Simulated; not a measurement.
System: CsCl-type SrTe, space group Pm-3m (No. 221), 2 atoms in the cell, relaxed with r2SCAN; cubic a = 4.079 Å. Starting point: PBE, built-in PAW set, no spin polarisation, no spin-orbit coupling, 4×4×4 k mesh, 420 eV cutoff, fixed occupations. Many-body step: G0W0 with empty bands 202, screening cutoff 120 eV and frequency treatment contour deformation.

In PBE the smallest gap over these k points is 0.45 eV, with direct gaps of 0.45 eV at M, 1.62 eV at Γ and 3.92 eV at (0.25, 0.25, −0.50).

> What does G0W0 give?

Over the k points that were corrected, the smallest gap goes from 0.45 eV in PBE (direct at M) to 1.26 eV in G0W0 (direct at M), a change of +0.81 eV (+180 %). Counted from the valence top, the lowest empty level moves by +0.81 eV at M, +0.91 eV at Γ and +0.91 eV at (0.25, 0.25, −0.50): a spread of 0.10 eV on a mean of 0.88 eV, so one scissor shift describes this level well. Only two empty levels a point were corrected, so a higher one could drop under them. The quasiparticle weight (renormalisation factor) lies between 0.75 and 0.78 for the top filled and first empty levels.

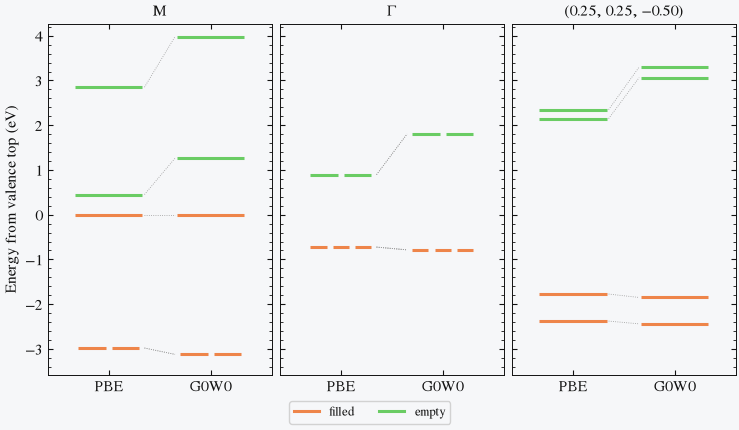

Levels at M, Γ and (0.25, 0.25, −0.50) in PBE and in G0W0, each set counted from its own valence top. Degenerate partners of corrected states are drawn at the same energy at named points, and can be missing at the others.

```
            k point  PBE direct gap (eV)  G0W0 direct gap (eV)
                  M                 0.45                  1.26
                  Γ                 1.62                  2.59
(0.25, 0.25, −0.50)                 3.92                  4.91
```

The GW screening of so narrow a gap isn't settled on this k mesh. Spin-orbit coupling is left out, which matters for Te. The k mesh is thin for GW. The usual form of SrTe is rocksalt. Bands, cutoffs and mesh are finite, so these values aren't at the basis limit.

Time and hardware: the run behind this (2 atoms in its input) took 26 s on 2 threads of Arm Neoverse V1, with a peak memory of 0.41 GiB. The command was `dft run input.yaml --threads 2 --pin off --max-ram 2211MiB --backend cpu --events-out ev --progress --plain --runs-dir out`. The host was shared with other jobs. The program was a development build.
